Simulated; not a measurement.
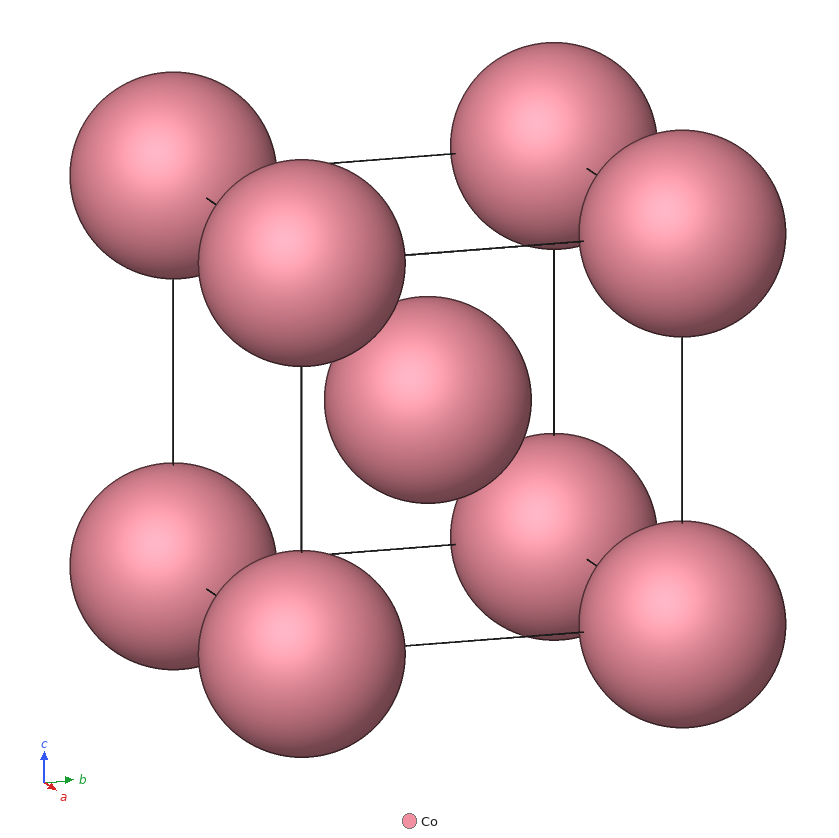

View slightly off an axis, drawn as a spheres-only model. One conventional unit cell is outlined, and atoms on its boundary appear in each equivalent place.

Co, space group Im-3m (No. 229), a = 2.81 Å, b = 2.81 Å, c = 2.81 Å, α = 90.00°, β = 90.00°, γ = 90.00°.

Calculation details: unnamed code, DFT PBE, spin-orbit coupling, plane waves, PAW; E_cut = 420 eV, k-points about 0.16 Å⁻¹ apart, Gaussian smearing of 0.05 eV, spinor wavefunctions. The state is ferromagnetic, in a cell of 1 atoms.

**Is it conducting or gapped at this level?**

No gap: in this calculation bands cross the Fermi level.

**How far is the cell from zero pressure?**

The computed pressure is 0.0 GPa, close to zero.

Origin of the cell: a structure type filled with this element by a generator (whether the element takes this form wasn't checked). The cell was then set to another volume. It went into a calculation with the program.

Timing: the PBE single point with spin-orbit coupling behind this needed 19 s (wall time) on 4 threads (processor not recorded). The program was a development build.
